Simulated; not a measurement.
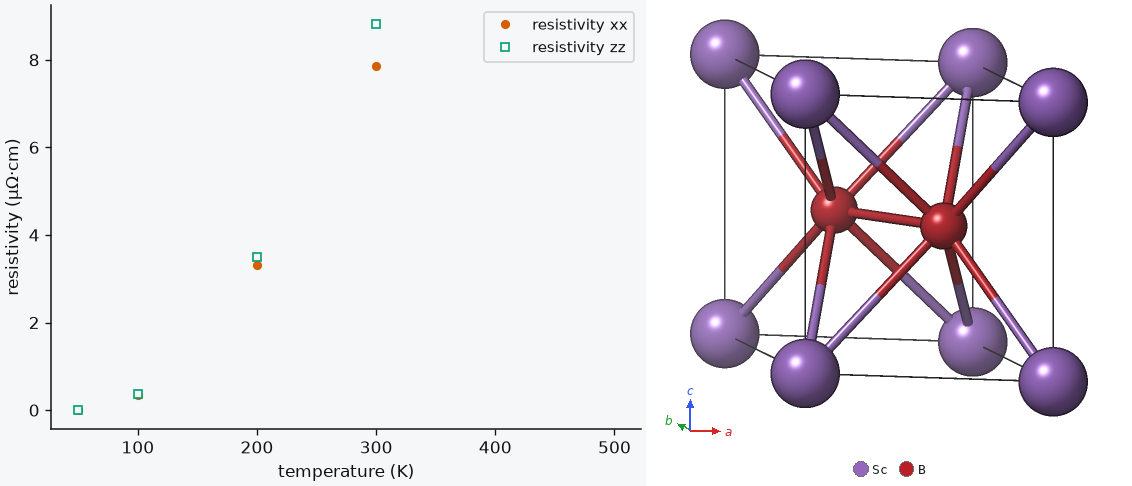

The plot gives the computed resistivity xx and resistivity zz against temperature for ScB₂, space group P6/mmm (No. 191) (cell built by us, not taken from a database). The conventional cell is drawn beside the plot.

Cell as given: a = 3.144 Å, b = 3.144 Å, c = 3.520 Å, α = 90.00°, β = 90.00°, γ = 120.00°; 3 atoms.

Method: plane-wave density functional theory, PAW datasets, Methfessel-Paxton smearing 0.2 eV: resistivity and Hall coefficient from the Boltzmann equation with scattering by harmonic phonons alone, displaced supercell. Level: PBE, no spin polarisation.

- PAW set: soft_2
- wave cutoff: 420 eV
- k mesh: 12×12×10
- supercell: (2, 2, 2)
- fine mesh: 24×24×20

The point at temperature 500 K is left out of the plot. What does the calculation give there?

```
temperature (K)  resistivity xx (μΩ·cm)  resistivity zz (μΩ·cm)
            500                    17.3                    20.1
```

Note: not converged in the fine mesh; small supercell, couplings not converged in it.

The PBE phonon run behind this took 87 s of wall time on 8 threads of Arm Neoverse V1, with a peak memory of 2.3 GiB. The command was `dft run input.yaml --threads 8 --pin off --max-ram 15360MiB --backend cpu --events-out ev --progress --plain --runs-dir out`. The host was shared with other jobs. The program was a development build.
